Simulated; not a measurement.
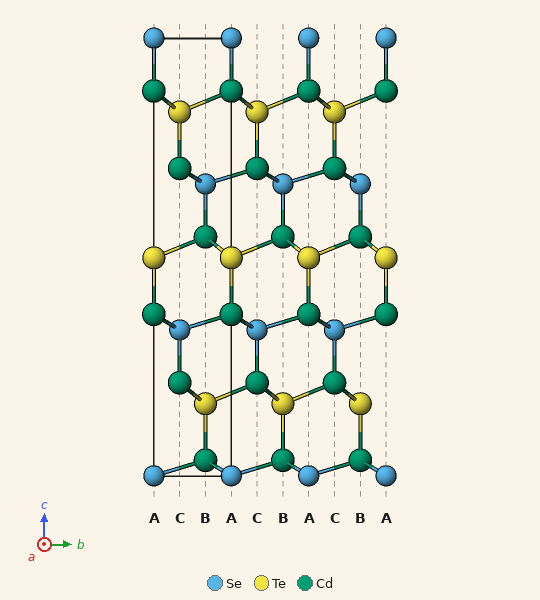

The picture looks along a close-packed row of the hexagonal mesh; c points upwards. The dashed lines mark the three columns A (0, 0), B (1/3, 2/3) and C (2/3, 1/3). The sequence starts with the first layer at or above the cell's origin.

The compound is Cd₂TeSe, taken as the input geometry of an electronic-structure calculation (not necessarily at equilibrium); the starting structure was generated, so it need not be a known form of this composition.

List the layers of one repeat.

Se(A) – Cd(B) – Te(B) – Cd(C) – Se(C) – Cd(A) – Te(A) – Cd(B) – Se(B) – Cd(C) – Te(C) – Cd(A) (twelve layers in 21.99 Å).

How are the Se and Te layers alone stacked?

Se and Te layers alone: ABCABC, the cubic close-packed type.

Which positions between or in the Se and Te layers do the other atoms fill?

Cd: six tetrahedral sites, counted in one hexagonal cell.

The PBE single point behind this (4 atoms in its input) needed 2 s on 4 threads of Arm Neoverse V1. The host was shared with other jobs. The program was a development build.
